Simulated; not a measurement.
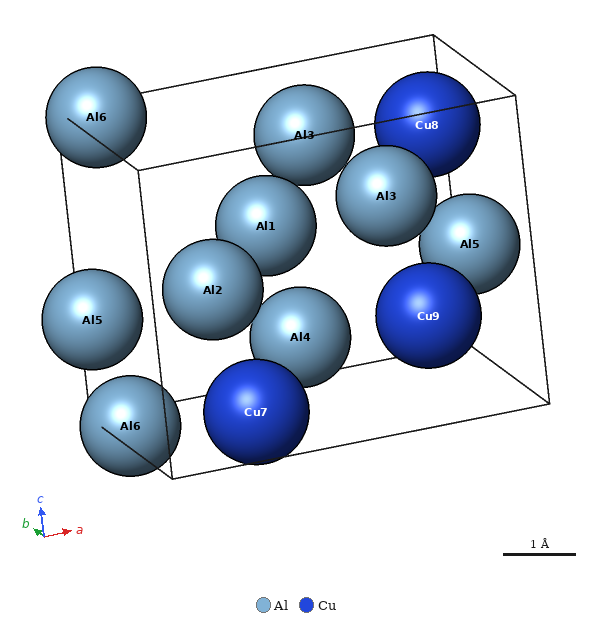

**Figure 1.** The structure as given in the input (spheres-only view of the cell of the calculation, seen at an oblique angle; atoms are numbered from 1 in the order of the input). An atom can appear more than once, as a periodic image.

## Al2Cu: single-point calculation

- system: Al2Cu (disordered cell, 9 atoms in the cell)
- method: DFT, PBEsol, plane waves, PAW, spin-polarised

Some settings of this run were made unusual or wrong on purpose. Figures and captions count atoms from 1; the log counts them from 0 in places.

## Output
```
Warning: the atoms were moved onto the symmetric positions of the space group found under crystal.symmetry.tolerance 1.0e-5 (fractional; no operation is sought that the atoms, as they stand in a round, miss by more than twice it, and no atom is moved by as much as it), and the run uses the moved positions. Before a round's move an operation carried an atom to 3.07e-5 Å from where it should land, the largest such distance. Atom 6 (counting from 0) moved farthest, by 1.54e-5 Å; the longest move in fractions of the cell, of whichever atom, is 0.28 of the tolerance, in 1 round. To run the atoms as typed, lower crystal.symmetry.tolerance until the operations that they miss are no longer found, or set crystal.symmetry.detect: false (a key that needs symmetry detection or time reversal refuses this as the deck is read). The positions used, in the order of the run's atom list: position: [0.42850592136111115, 0.5781514619111111, 0.6032568678555555]; position: [0.1886158318611111, 0.14874000151111108, 0.5390808576555555]; position: [0.646474078411111, 0.0509283401111111, 0.7506627581055555]; position: [0.5307854366111111, 0.8079649234611112, 0.17151048070555558]; position: [0.9706476748111111, 0.6759631233111112, 0.3916749674055556]; position: [0.0863363166111111, 0.9189265399611112, 0.9708272448055555]; position: [0.30856087661111115, 0.3634457317111111, 0.07116886275555555]; position: [0.8585399375111111, 0.48626505616111115, 0.8442786105555555]; position: [0.7585818157111112, 0.24062640726111112, 0.2980591149555556];
Engine: dft, x86_64-unknown-linux-gnu
Pseudopotentials: kind: paw
Pseudopotential: Al, paw, valence charge 3, recommended cutoff 420 eV (normal), Al.paw
Pseudopotential: Cu, paw, valence charge 19, recommended cutoff 420 eV (normal), Cu.paw
Functional definition: PBEsol
  exchange = pbesol_x
  correlation = pbesol_c
Crystal: 9 atoms, lattice volume = 128.060 Å³
Basis set: ecut = 420 eV, 2487 PW (Γ), exchange–correlation on 90×64×64 points (8 copies of the dense FFT grid, shifted against one another)
Bands: 50, of which v1, the nominal top of the filled ones, is band 38 counted from 1 (37 counted from 0)
Symmetry: 2 space group operations
Space group: P-1 (ITA 2), of the structure as read, at distance tolerance 5.0e-5 Å
Magnetic group: BNS 2.4 (UNI 4), of the structure as read, at distance tolerance 5.0e-5 Å
k-points: 148 of 294
Non-local potential: Al, projectors of the file, l = 0: 2, l = 1: 2, l = 2: 1
Non-local potential: Cu, projectors of the file, l = 0: 3, l = 1: 2, l = 2: 3, l = 3: 1
PAW form: soft (Blöchl's): semilocal exchange-correlation on the pseudo side does not see the compensation charge
PAW frozen core: Al, regenerated for the run's functional, and the local potential with it (the file was generated under x = pbe(κ = 0.804, μ = 0.2195149727645171), c = pbe(β = 0.06672455060314922))
PAW frozen core: Cu, regenerated for the run's functional, and the local potential with it (the file was generated under x = pbe(κ = 0.804, μ = 0.2195149727645171), c = pbe(β = 0.06672455060314922))
PAW one-centre angular grid: Al, 110 points (default); XC on 64 Gauss nodes
PAW one-centre angular grid: Cu, 590 points (default); XC on 64 Gauss nodes
Initial density: superposition of atomic densities (chi_scale 0.1, normalization cell)
Starting moments: Σ|m| = 7 μB on 9 of 9 sites
Initial wavefunctions: pseudopotential atomic-orbital guess
Functional: x = pbesol(κ = 0.804, μ = 0.12345679012345678), c = pbesol(β = 0.046)
SCF iter   1: F=—  HF=-22919.571663 eV  |F-HF|=—  |Δ(HF+E_count)|=         —  Δρ=2.23e-1 (↑1.37e-1 ↓2.23e-1)  dr2=1.34e2  dr2_m=2.22e0  M=7.000 μB ∫|m|=7.000 μB  β_m=1.00  ethr=3.10e-3  ⟨swp⟩=8.5  Hψ=69047  notcnv=0  defer=5
preconditioner: auto → Kerker (q_TF=auto, 2.496 Å⁻¹)  [metal: Δε(μ)=0.001 eV  Ē_g=6.317 eV  σ=0.100 eV  W_gap=0.01  n_scr=34 (ndim 8)  ℏωp=23.4 eV  f_vac=0.000  D(μ)=8.14/eV (n_scr^D=90)]
spin=Collinear: Kerker preconditioning applied to the charge; magnetization (m = ρ↑ − ρ↓) channel mixes plain (no charge-response kernel on spin).
SCF iter   2: F=—  HF=-22919.583575 eV  |F-HF|=—  |Δ(HF+E_count)|=         —  Δρ=1.74e-1 (↑3.47e-2 ↓1.74e-1)  dr2=1.65e1  dr2_m=1.09e1  M=0.718 μB ∫|m|=0.724 μB  β_m=0.30  ethr=3.10e-3  ⟨swp⟩=4.0  Hψ=41185  notcnv=0  defer=1418
Mixer restart at iter 2: flushing history
SCF iter   3: F=—  HF=-22914.098158 eV  |F-HF|=—  |Δ(HF+E_count)|=    5.49e0  Δρ=8.92e-2 (↑8.92e-2 ↓3.75e-2)  dr2=3.60e0  dr2_m=4.51e0  M=0.711 μB ∫|m|=0.757 μB  β_m=0.30  ethr=3.10e-3  ⟨swp⟩=3.1  Hψ=37533  notcnv=0  defer=1637
SCF iter   4: F=—  HF=-22913.972667 eV  |F-HF|=—  |Δ(HF+E_count)|=   1.25e-1  Δρ=4.92e-2 (↑4.92e-2 ↓4.83e-2)  dr2=3.15e-1  dr2_m=2.71e0  M=0.466 μB ∫|m|=0.507 μB  β_m=0.30  ethr=3.10e-3  ⟨swp⟩=2.4  Hψ=24138  notcnv=0  defer=1597
SCF iter   5: F=—  HF=-22914.107437 eV  |F-HF|=—  |Δ(HF+E_count)|=   1.35e-1  Δρ=3.88e-2 (↑3.88e-2 ↓3.23e-2)  dr2=4.97e-2  dr2_m=1.48e0  M=0.336 μB ∫|m|=0.379 μB  β_m=0.30  ethr=4.20e-4  ⟨swp⟩=2.3  Hψ=28870  notcnv=0  defer=1622
SCF iter   6: F=—  HF=-22914.201630 eV  |F-HF|=—  |Δ(HF+E_count)|=   9.42e-2  Δρ=3.51e-2 (↑1.83e-2 ↓3.51e-2)  dr2=3.11e-1  dr2_m=8.29e-1  M=0.242 μB ∫|m|=0.278 μB  β_m=0.30  ethr=6.63e-5  ⟨swp⟩=2.0  Hψ=26349  notcnv=0  defer=1622
SCF iter   7: F=—  HF=-22914.216416 eV  |F-HF|=—  |Δ(HF+E_count)|=   1.48e-2  Δρ=2.43e-2 (↑1.46e-2 ↓2.43e-2)  dr2=1.10e-1  dr2_m=4.42e-1  M=0.183 μB ∫|m|=0.216 μB  β_m=0.30  ethr=6.63e-5  ⟨swp⟩=1.5  Hψ=20206  notcnv=0  defer=1600
Mixer restart at iter 7: flushing history
spin-set hold released at iteration 7 (site moments contracting): the magnetisation degrees of freedom join the quasi-Newton model from the next iteration; the mixer history was flushed
SCF iter   8: F=—  HF=-22914.230335 eV  |F-HF|=—  |Δ(HF+E_count)|=   1.39e-2  Δρ=1.45e-2 (↑1.45e-2 ↓1.40e-2)  dr2=2.50e-3  dr2_m=2.37e-1  M=0.138 μB ∫|m|=0.169 μB  β_m=0.59  ethr=6.63e-5  ⟨swp⟩=2.0  Hψ=20596  notcnv=0  defer=1600
SCF iter   9: F=—  HF=-22914.345390 eV  |F-HF|=—  |Δ(HF+E_count)|=   1.15e-1  Δρ=1.48e-2 (↑7.36e-3 ↓1.48e-2)  dr2=3.92e-1  dr2_m=1.74e-2  M=0.040 μB ∫|m|=0.058 μB  β_m=0.59  ethr=3.33e-6  ⟨swp⟩=3.6  Hψ=33537  notcnv=0  defer=1600
SCF iter  10: F=—  HF=-22914.260965 eV  |F-HF|=—  |Δ(HF+E_count)|=   8.44e-2  Δρ=1.47e-3 (↑1.47e-3 ↓1.01e-3)  dr2=4.88e-3  dr2_m=9.29e-5  M=0.005 μB ∫|m|=0.018 μB  β_m=0.79  ethr=3.33e-6  ⟨swp⟩=3.1  Hψ=34459  notcnv=0  defer=1647
SCF iter  11: F=—  HF=-22914.260742 eV  |F-HF|=—  |Δ(HF+E_count)|=   2.23e-4  Δρ=4.69e-4 (↑4.67e-4 ↓4.69e-4)  dr2=7.83e-4  dr2_m=2.45e-6  M=0.000 μB ∫|m|=0.004 μB  β_m=0.75  ethr=3.33e-6  ⟨swp⟩=2.1  Hψ=18858  notcnv=0  defer=1647
SCF iter  12: F=—  HF=-22914.260842 eV  |F-HF|=—  |Δ(HF+E_count)|=   9.99e-5  Δρ=6.23e-4 (↑6.11e-4 ↓6.23e-4)  dr2=1.29e-3  dr2_m=7.05e-7  M=0.000 μB ∫|m|=0.002 μB  β_m=0.49  ethr=1.04e-6  ⟨swp⟩=2.0  Hψ=24254  notcnv=0  defer=1647
SCF iter  13: F=—  HF=-22914.260619 eV  |F-HF|=—  |Δ(HF+E_count)|=   2.23e-4  Δρ=6.55e-5 (↑5.51e-5 ↓6.55e-5)  dr2=6.58e-6  dr2_m=5.91e-7  M=0.000 μB ∫|m|=0.002 μB  β_m=0.74  ethr=1.04e-6  ⟨swp⟩=2.0  Hψ=18783  notcnv=0  defer=1647
SCF iter  14: F=—  HF=-22914.260625 eV  |F-HF|=—  |Δ(HF+E_count)|=   5.58e-6  Δρ=1.44e-5 (↑1.44e-5 ↓9.28e-6)  dr2=1.91e-7  dr2_m=9.95e-8  M=0.000 μB ∫|m|=0.001 μB  β_m=0.86  ethr=8.78e-9  ⟨swp⟩=2.0  Hψ=24139  notcnv=0  defer=1647
SCF iter  15: F=—  HF=-22914.260625 eV  |F-HF|=—  |Δ(HF+E_count)|=   3.34e-7  Δρ=2.76e-6 (↑2.76e-6 ↓1.86e-6)  dr2=1.52e-8  dr2_m=2.18e-9  M=-0.000 μB ∫|m|=0.000 μB  β_m=0.93  ethr=1.33e-10  ⟨swp⟩=10.4  Hψ=60209  notcnv=0
SCF iter  16: F=-22914.260625 eV  HF=-22914.260625 eV  |F-HF|=2.15e-10  |Δ(HF+E_count)|=   4.82e-9  Δρ=3.54e-7 (↑3.18e-7 ↓3.54e-7)  dr2=4.18e-10  dr2_m=2.72e-11  M=-0.000 μB ∫|m|=0.000 μB  ethr=2.02e-11  ⟨swp⟩=3.1  Hψ=35367  notcnv=0
SCF 1 converged in 16 iterations: F = -22914.260625 eV  dr2 = 4.18e-10
  greatest PAW one-centre occupation: 1.000 electrons in one spin orbital (limit 2), on the Cu atom at site 6 (counted from 0), in its partial waves of l = 0
```

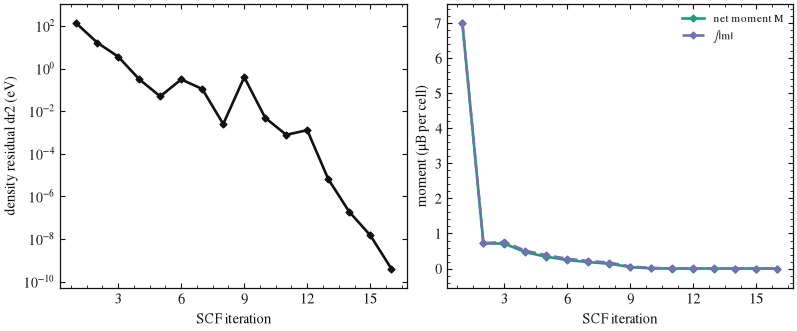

**Figure 2.** Convergence of the self-consistent field: density residual dr2 and magnetic moment against the SCF iteration. The residual falls unevenly and jumps up by a factor of two or more 2 times on the way down. The net moment goes from 7.0 to 0.0 μB per cell, and ∫|m| falls to zero.

```
WARN: the starting moments were not kept: the SCF closed with an absolute magnetisation of 1.0e-5 μB, where they sum to 7 μB in size (9 sites). That is at most 0.1 of that sum. Measured as dr2_m measures the in/out step, that magnetisation stands 7.6e-12 eV from none, at or under the dr2_threshold of 1.0e-7 eV: it is no larger than a step whose dr2_m would equal this threshold. The system may hold no moment; this SCF shows only that its start led to no more than that. To try another start: raise the starting moments (crystal.atoms[].spin, magnetization.per_species, magnetization.initial_magnetization, or on a non-collinear deck that types none of these the spinor_matrix: blocks that start its atoms; where the total moment is fixed, keep their sum and leave initial_magnetization as it is; typed ones take the place of any that the run laid by itself, positive ones on a crystal's lanthanoids without a Hubbard term where scf.initial_density.shell_occupations: [] is typed) or, if the notice of its spin-set hold's release reads "site moments contracting" or "site moments show no strong build", lengthen the hold (scf.mixing.spin_hold: { on: { confirm: 4 } }). Each may lead to a state that holds a moment. A second SCF, from the converged charge density, with the starting moments and any scf.initial_density.shell_occupations laid on it anew, would have followed, and was not run: the deck does not ask for one (magnetization.retry_lost_moments is false, the default). To let it run, set magnetization.retry_lost_moments: true and run the deck again, where that key's refused combinations let it; where memory then withholds it, that run's warning says so.
SCF converged after 16 iterations
Magnetization: -0.0000 μB (37.5000 up, 37.5000 down)
Absolute magnetization: 0.0000 μB (∫|ρ↑−ρ↓|, with the PAW one-centre terms)
Spin contamination: 0.0000 ħ² per cell (⟨S²⟩ above its minimum at these occupations)
Per-site moments (μB) at R_I (Å): [(-2.4976524381999184e-7, 1.072182252780874), (-2.4976524326761333e-7, 1.072182252780874), (1.0047356399575818e-7, 1.0881806594416963), (2.5741890633555668e-8, 1.0831829250543732), (1.0047356371022243e-7, 1.088180659441696), (2.574189089499692e-8, 1.0831829250543736), (3.112031801372346e-7, 1.08253844806581), (3.675989553458049e-8, 1.072182252780874), (3.675989615562989e-8, 1.072182252780874)]
Free energy (F): -22914.260625 eV
Harris-Foulkes:  -22914.260625 eV  (|F-HF|=2.15e-10)
Internal energy: -22914.247194 eV  (E = F + TS)
E sigma→0 (E₀):  -22914.253910 eV
Entropy (-TS):   -0.013431 eV (-1.492 meV/atom)
Fermi energy:    10.994773 eV
--- Per-component energies (eV) ---
  E_band       = -1337.991841
  E_kinetic    = 1042.311249
  E_local      = -17946.081719  (includes V_loc(G=0)·N_el)
  E_nonlocal   = 1230.896064
  E_hartree    = 8110.915282
  E_xc         = -506.628887
  E_vxc        = -525.187660  (∫ρ·V_xc dr)
  E_paw        = -7603.007330  (= ΣΔE_a)
  E_vpaw       = -1361.762223  (= ΣTr[D̂ρ^β])
  E_aug_tail   = 0.000761  (compensation charges beyond the density's cutoff)
  E_ewald      = -7243.386055
  E_core_change = 0.733441  (= ΣΔE_core)
  E_smearing   = -0.013431  (= −TS)
  E_closure    = 0.000000  (closes the sum)
  Σ components = -22914.260625   (vs F -22914.260625, Δ=0.00e0)
--- Forces (eV/Å), atoms counted from 1 ---
  atom   1  Al     0.06862383     0.00739475    -0.00393116
  atom   2  Al    -0.06862383    -0.00739475     0.00393116
  atom   3  Al     0.09239142    -0.00024543     0.04338274
  atom   4  Al     0.08163589     0.00071226    -0.02673801
  atom   5  Al    -0.09239142     0.00024543    -0.04338274
  atom   6  Al    -0.08163589    -0.00071226     0.02673801
  atom   7  Cu     0.00000000     0.00000000     0.00000000
  atom   8  Cu    -0.00447312    -0.00200438    -0.00042561
  atom   9  Cu     0.00447312     0.00200438     0.00042561
  max |Σ_I F_I| component: 1.39e-17 eV/Å
--- Stress (GPa, compression-positive) ---
        0.786808      -0.136942       0.127325
       -0.136942      -1.300046       0.372042
        0.127325       0.372042       0.284552
  P = ⅓ Tr σ = -0.0762 GPa (-0.762 kbar)
--- Band table (eV; the first three rows and the last of 296) ---
  k-point 0 ↑: bands = ["-102.1700", "-102.1685", "-102.1321", "-59.7163", "-59.7110", "-59.6939", "-59.6908", "-59.6876", "-59.6564", "-59.6466", "-59.6366", "-59.6115", "-0.2687", "3.8712", "3.9084", "5.5000", "5.6038", "6.3280", "6.3641", "6.5327", "6.5677", "6.8218", "6.8681", "6.9651", "7.0767", "7.1837", "7.2483", "7.3867", "7.5622", "7.8283", "8.0033", "8.0806", "8.2733", "8.6493", "9.4701", "9.4901", "10.5143", "10.9585", "11.2660", "11.2845", "12.5713", "12.9465", "13.1244", "13.2760", "13.9877", "14.9025", "16.0137", "16.7667", "17.0855", "17.3354"]
  k-point 1 ↑: bands = ["-102.1700", "-102.1685", "-102.1321", "-59.7163", "-59.7109", "-59.6939", "-59.6910", "-59.6875", "-59.6560", "-59.6469", "-59.6366", "-59.6115", "-0.1275", "3.8805", "4.1126", "4.5260", "5.7474", "6.2422", "6.4086", "6.5586", "6.7011", "6.8249", "6.8971", "6.9923", "7.0598", "7.1751", "7.2268", "7.4305", "7.5698", "7.7706", "7.9240", "8.0945", "8.6146", "8.7910", "9.2323", "9.7274", "10.0575", "10.4363", "10.6068", "11.6677", "12.5128", "13.6717", "13.9778", "14.3634", "14.4772", "14.8790", "14.9669", "16.7119", "16.9012", "17.2737"]
  k-point 2 ↑: bands = ["-102.1698", "-102.1687", "-102.1321", "-59.7164", "-59.7108", "-59.6939", "-59.6913", "-59.6873", "-59.6551", "-59.6477", "-59.6367", "-59.6116", "0.2926", "3.1389", "4.1959", "4.5474", "5.6556", "6.1339", "6.3958", "6.5857", "6.6748", "6.7914", "6.8955", "7.0185", "7.0271", "7.1997", "7.2316", "7.4793", "7.5789", "7.6530", "7.7958", "8.1080", "8.4513", "8.6703", "9.0412", "9.1834", "9.9391", "10.5665", "10.9867", "11.5823", "13.1211", "13.8879", "14.3829", "14.7614", "15.5082", "15.9081", "16.4139", "16.4670", "16.7253", "17.0287"]
  k-point 147 ↓: bands = ["-102.1700", "-102.1686", "-102.1321", "-59.7163", "-59.7109", "-59.6939", "-59.6911", "-59.6872", "-59.6568", "-59.6461", "-59.6367", "-59.6116", "1.4807", "2.4770", "3.0671", "4.1533", "5.4101", "6.2723", "6.3407", "6.3789", "6.8211", "6.8726", "6.9855", "7.0519", "7.1150", "7.3006", "7.3371", "7.4397", "7.5150", "7.6698", "7.6813", "7.8126", "8.5142", "8.6841", "9.0519", "9.3121", "9.9800", "10.5823", "11.8865", "13.0765", "13.1113", "13.2238", "13.8033", "14.6366", "15.0660", "15.7648", "15.9203", "17.0502", "17.4279", "17.5651"]
```

This output came from the following input.

## Input
```yaml
crystal:
  lattice:
    - [6.029494, 0.679079, -0.360962]
    - [0.69494, 4.629631, -0.485375]
    - [-0.228199, -0.401214, 4.716776]
  atoms:
    - { symbol: Al, position: [0.4285056897, 0.5781514316, 0.6032586852] }
    - { symbol: Al, position: [0.1886156002, 0.1487399712, 0.539082675] }
    - { symbol: Al, position: [0.6464746596, 0.0509274392, 0.7506612949] }
    - { symbol: Al, position: [0.5307853205, 0.8079650355, 0.1715114567] }
    - { symbol: Al, position: [0.970648256, 0.6759622224, 0.3916735042] }
    - { symbol: Al, position: [0.0863362005, 0.918926652, 0.9708282208] }
    - { symbol: Cu, position: [0.3085634858, 0.3634445812, 0.0711692246] }
    - { symbol: Cu, position: [0.8585383995, 0.4862664506, 0.8442770995] }
    - { symbol: Cu, position: [0.7585802777, 0.2406278017, 0.2980576039] }
basis:
  ecutwfc: 420
kpoints:
  mp_grid: { grid: [6, 7, 7] }
hamiltonian:
  xc: pbesol
scf:
  occupations: { method: gaussian, width: 0.1 }
  max_iter: 100
output:
  forces: true
  eigenvalues: true
  stress: true
magnetization:
  spin_polarized: true
  initial_magnetization: 7
```

Launch command:
```bash
dft run input.yaml --threads 2 --pin off --max-ram 5120MiB --backend cpu --events-out ev --progress --plain --runs-dir out
```

## What the run reported

- outcome: converged
- electrons treated: 75
- free energy: −22914.2606 eV
- Fermi energy: 10.995 eV
- gap on the k-point mesh: none (metallic)
- net moment of the cell: 0.00 μB
- integrated absolute moment: 0.00 μB
- pressure: −0.08 GPa
- largest force (length of the vector): 0.102 eV/Å
- hardware: 2 threads of Intel Xeon @ 2.50GHz (Skylake/Cascade Lake), 189 GiB of memory available, shared host
- wall time: 3.4 min (CPU time 6.5 min)
- peak memory: 1.3 GiB

The input was spoiled on purpose: a spin that needn't suit the system (`magnetization`). It hardly changed the energy here: the run converged to that of the sound run within 1 meV per atom. Warnings of the run: starting moments were lost or changed; the structure was made exactly symmetric.
